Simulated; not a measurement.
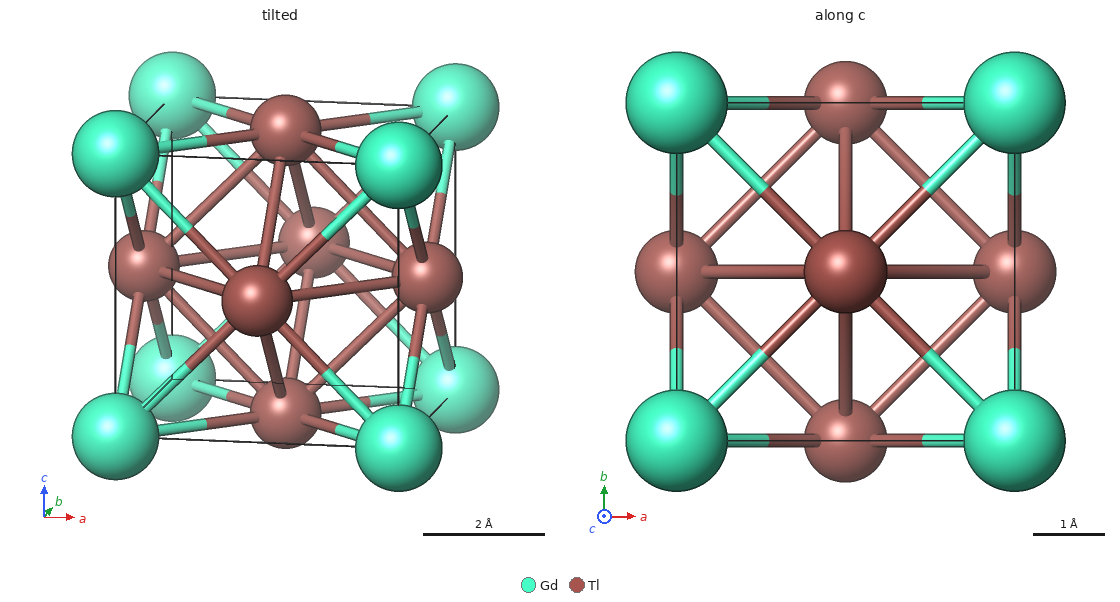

Ball-and-stick model, viewed slightly off an axis and along the c axis. Lines trace the edges of the conventional unit cell.

GdTl3, Cu₃Au (L1₂) type, space group Pm-3m (No. 221), a = 4.805 Å, b = 4.805 Å, c = 4.805 Å, α = 90.00°, β = 90.00°, γ = 90.00°. The cell started as a structure type known for this compound. Earlier steps of the study, as a rule a relaxation of our own, may have changed the cell and positions, so they can lie some per cent off the listed ones. A calculation with the program used it as input.

This one geometry was computed with an electronic-structure code (DFT, plane waves, PAW) at four levels of theory: PBE+U (U_eff = 7.00 eV on Gd f), PBE+U (U_eff = 6.00 eV on Gd f), PBE+U (U_eff = 2.00 eV on Gd f) and PBE+U (U_eff = 3.00 eV on Gd f).

**How does the band gap change with the level of theory?**

All levels give a metal.

**Collect the results in a table.**

| level | cutoff (eV) | k-mesh of the run's cell | gap (eV) | pressure (GPa) | absolute moment (μB/atom) |
| --- | --- | --- | --- | --- | --- |
| PBE+U (U_eff = 7.00 eV on Gd f) | 420 | 6×6×3 | metal | 0.0 | 1.87 |
| PBE+U (U_eff = 6.00 eV on Gd f) | 420 | 6×6×3 | metal | 0.0 | 1.87 |
| PBE+U (U_eff = 2.00 eV on Gd f) | 420 | 6×6×3 | metal | -0.1 | 1.85 |
| PBE+U (U_eff = 3.00 eV on Gd f) | 420 | 6×6×3 | metal | -0.1 | 1.86 |

Gaps are taken on the k-mesh, the band path or extra points of each run.

Time and hardware: 4 timed runs behind this (inputs of 8 atoms) took 23 s to 2.9 min of wall time each, on 2 threads of Arm Neoverse V2. Launch command: `dft run input.yaml --threads 2 --pin off --max-ram 2662MiB --backend cpu --events-out ev --progress --plain --runs-dir out`. The hosts were shared, so the times are rough. The program was a development build.
